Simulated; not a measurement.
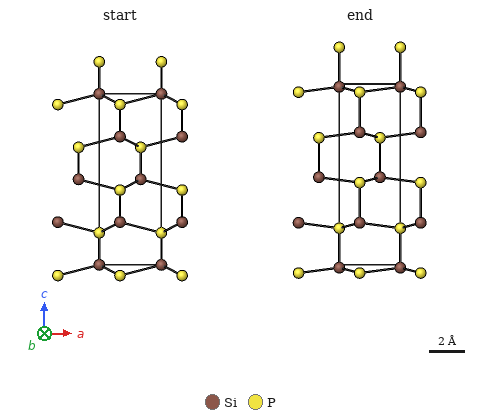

The structure of crystalline SiP (a generated structure, set up in P6_3mc) before (left) and after (right) a relaxation, at one scale.

Style: ball-and-stick. Shown: the cell of the calculation, along the b axis.

Computed with DFT PBE, scalar-relativistic, plane waves, PAW; settings changed.

Input file:
```yaml
crystal:
  lattice:
    - [4.1230031614, 0.0, 0.0]
    - [-2.0615015807, 3.5706254776, 0.0]
    - [0.0, 0.0, 9.8291862385]
  atoms:
    - { symbol: Si, position: [0.0, 0.0, 0.0] }
    - { symbol: P, position: [0.0, 0.0, 0.1875] }
    - { symbol: Si, position: [0.3333333333, 0.6666666667, 0.25] }
    - { symbol: P, position: [0.3333333333, 0.6666666667, 0.4375] }
    - { symbol: Si, position: [0.6666666667, 0.3333333333, 0.5] }
    - { symbol: P, position: [0.6666666667, 0.3333333333, 0.6875] }
    - { symbol: Si, position: [0.3333333333, 0.6666666667, 0.75] }
    - { symbol: P, position: [0.3333333333, 0.6666666667, 0.9375] }
kpoints:
  mp_grid: { grid: [12, 12, 4] }
hamiltonian:
  xc: pbe
scf:
  occupations: { method: gaussian, width: 0.1 }
output:
  forces: true
  eigenvalues: true
  stress: true
relax:
  adjacent_minimum: "off"
  f_tol: 0.01
  max_steps: 45
  cell: { stress_tol: 0.05 }
accuracy: medium
```

Command:
```bash
dft run input.yaml --threads 1 --pin off --max-ram 2560MiB --backend cpu --events-out ev --progress --plain --runs-dir out
```

Summarise the run.

Answer. The largest moves relative to the cell, 0.18 Å, are those of Si3, P4, Si7 and P8. P4 goes along +c. By element the largest moves are P 0.18 Å, Si 0.18 Å. The volume changes by +2.3 %, with a = b 4.123 → 4.054 Å (−1.7 %), c 9.829 → 10.396 Å (+5.8 %). Near-neighbour distances that change, for instance: Si3–P4 1.843 → 2.309 Å, Si1–P2 1.843 → 2.271 Å, P2–Si3 2.458 → 2.361 Å. Among the angles between lasting bonds that change: P2–Si1–P8 104.5° → 97.5°, Si1–P8–Si7 104.5° → 97.5°, Si5–P6–Si7 104.5° → 97.6°. The space group stays P6_3mc (No. 186). Over 7 accepted moves (9 points after the start) the energy falls by 894 meV per atom. Largest force component: 11 eV/Å at the start, 0.0016 eV/Å at the end. Pressure: 23.96 GPa at the start and 0.00 GPa at the end. The SCF was repeated twice at an unchanged geometry on a basis and grid sized afresh for the cell, which shifted the energy by 0.2 meV per atom at most. Cost: 2.5 min on 1 thread of Intel(R) Xeon(R) Platinum 8488C (Sapphire Rapids), on a shared host, peak memory 0.51 GiB.
